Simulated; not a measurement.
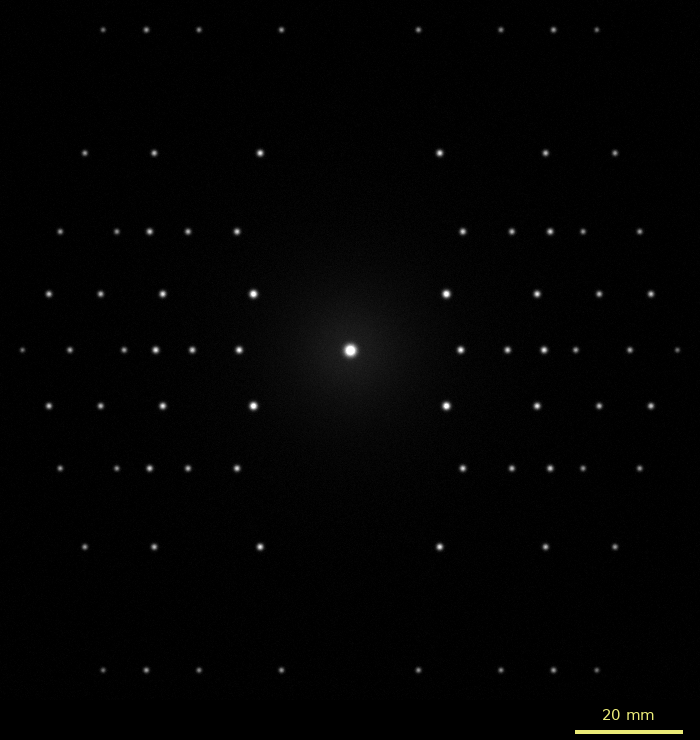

Simulated X-ray rotation photograph: Mo Kα radiation (λ = 0.7107 Å), cylindrical film of radius 57.3 mm unrolled, rotation axis vertical and normal to the beam, kinematic intensities without Lorentz or polarisation factors, the film spanning ±63° about the beam; spots down to d = 0.69 Å.

What lattice repeat along the rotation axis do the layer lines give?

The first layer line lies 10.6 mm from the equator, so tan ν = 0.184, sin ν = 0.181 and the period is λ/sin ν = 3.92 Å. Further lines follow at 22.3, 37.1, 60.3 mm.

The crystal is Co, space group Im-3m (No. 229), a = 2.77 Å. Structure: the input geometry of an electronic-structure calculation (not necessarily at equilibrium); the starting structure was generated, so it need not be a known form of this composition.

About which axis was it rotated?

About [110] (or an equivalent direction), whose length in the conventional cell is 3.923 Å.

Cost: the run behind this took 17 s (wall time) on 2 threads of Intel Xeon Platinum 8259CL (Skylake/Cascade Lake). The host was shared with other jobs. The program was a development build.
